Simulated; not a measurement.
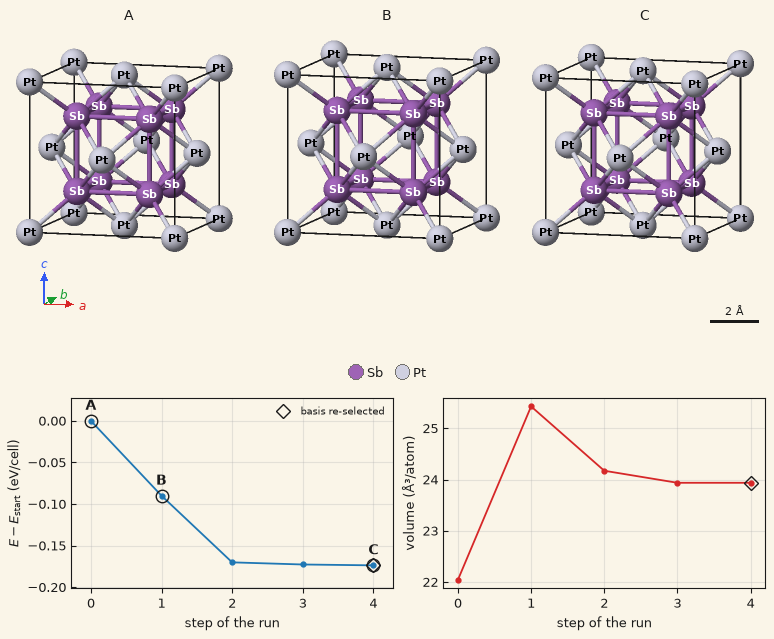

Frames of a relaxation of crystalline Sb2Pt (built on the fluorite_225 type) (coarse preliminary run), marked on the history of the run. Style: ball-and-stick. Shown: the conventional cell (4 times the calculation's cell), slightly off an axis. Lengths and directions refer to the drawn axes.

Case: fluorite type (Fm-3m, No. 225).

Theory: DFT r2SCAN, scalar-relativistic, plane waves, PAW.

Input
```yaml
crystal:
  lattice:
    - [0.0, 3.2096699065, 3.2096699065]
    - [3.2096699065, 0.0, 3.2096699065]
    - [3.2096699065, 3.2096699065, 0.0]
  atoms:
    - { symbol: Sb, position: [0.25, 0.25, 0.25] }
    - { symbol: Sb, position: [0.75, 0.75, 0.75] }
    - { symbol: Pt, position: [0.0, 0.0, 0.0] }
basis:
  ecutwfc: 500
kpoints:
  mp_grid: { grid: [6, 6, 6] }
hamiltonian:
  xc: r2scan
scf:
  occupations: { method: gaussian, width: 0.1 }
  lower_state_search: "off"
output:
  forces: true
  stress: true
  eigenvalues: true
relax:
  adjacent_minimum: "off"
  f_tol: 0.04
  max_steps: 70
  cell: { stress_tol: 0.4 }
```

Command:
```bash
dft run input.yaml --threads 1 --pin off --max-ram 2560MiB --backend cpu --events-out ev --progress --plain --runs-dir out
```

Q: Describe the path.

A: The atoms keep their places relative to the cell (all moves are under 0.005 Å). The drawn cell changes as follows: a = b = c 6.419 → 6.598 Å (+2.8 %); the volume changes by +8.6 %. Some distances before and after: Sb1–Sb2 3.210 → 3.299 Å, Sb1–Pt3 2.780 → 2.857 Å. The space group stays Fm-3m (No. 225). Over 3 accepted moves (4 points after the start) the energy falls by 0.174 eV per cell of the calculation. All forces vanish by symmetry, so only the cell relaxes. Pressure: 10.73 GPa at the start and −0.04 GPa at the end. The SCF was repeated once at an unchanged geometry on a basis and grid sized afresh for the cell, which shifted the energy by 1.0 meV per cell of the calculation at most. Energy changes below include the shifts from bases selected anew. From step 0 to 1: volume +15.3 %, energy −90.0 meV per cell of the calculation. From step 1 to 4: volume −5.9 %, energy −83.7 meV per cell of the calculation.

| step | E − E(0), meV/atom | pressure, GPa | volume, Å³/atom | note |
| --- | --- | --- | --- | --- |
| 0 | 0.00 | 10.73 | 22.044 |  |
| 1 | -30.00 | -5.49 | 25.428 |  |
| 2 | -56.70 | -1.06 | 24.172 |  |
| 3 | -57.55 | -0.06 | 23.937 |  |
| 4 | -57.90 | -0.04 | 23.937 | same geometry, new basis |

The r2SCAN cell relaxation behind this (3 atoms in its input) needed 27 s of wall time on one thread of Arm Neoverse V2, with a peak memory of 0.56 GiB. The host was shared with other jobs. The program was a development build.
